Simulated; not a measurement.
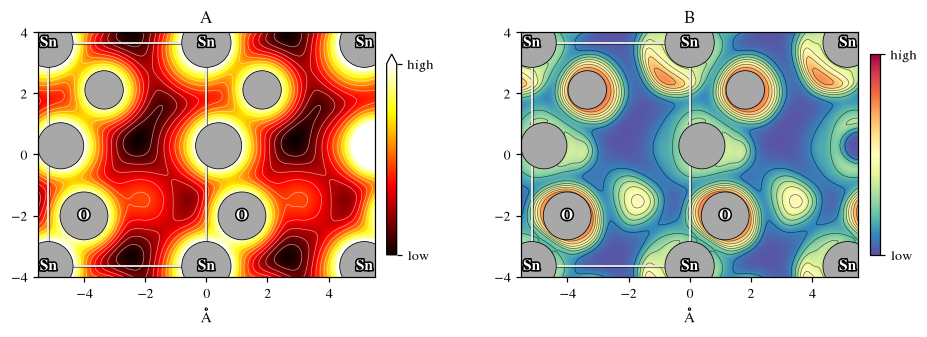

SnO: 2 fields on the (101) plane of the conventional cell, with unlabelled colour scales. Grey discs cover the atomic cores.

Space group P2₁3; a cell that goes back to a database of computed crystals (as listed there, or changed since), not necessarily the ambient phase; started from the FeSi-198 prototype, which need not be the ambient phase.

Theory: DFT, r2SCAN+rVV10, plane waves, PAW.

**Which field does each panel show? The fields are: electron localisation function and valence pseudo-density.**

Panel A: valence pseudo-density. Panel B: electron localisation function. From the grid: Sn–O (2.02 Å): the density is about 0.73 e/Å³ at the midpoint; the ELF peaks at about 0.80 in the valence shell of O, 0.6 Å from its nucleus, and is about 0.25 at the midpoint; no shared electron pair shows on this line.

Timing: the r2SCAN+rVV10 single point behind this (8 atoms in its input) needed 19 s of wall time on 2 threads of AMD EPYC 7R13 (Zen 3), with a peak memory of 1 GiB. The host was shared, so the time is rough. The program was a development build.
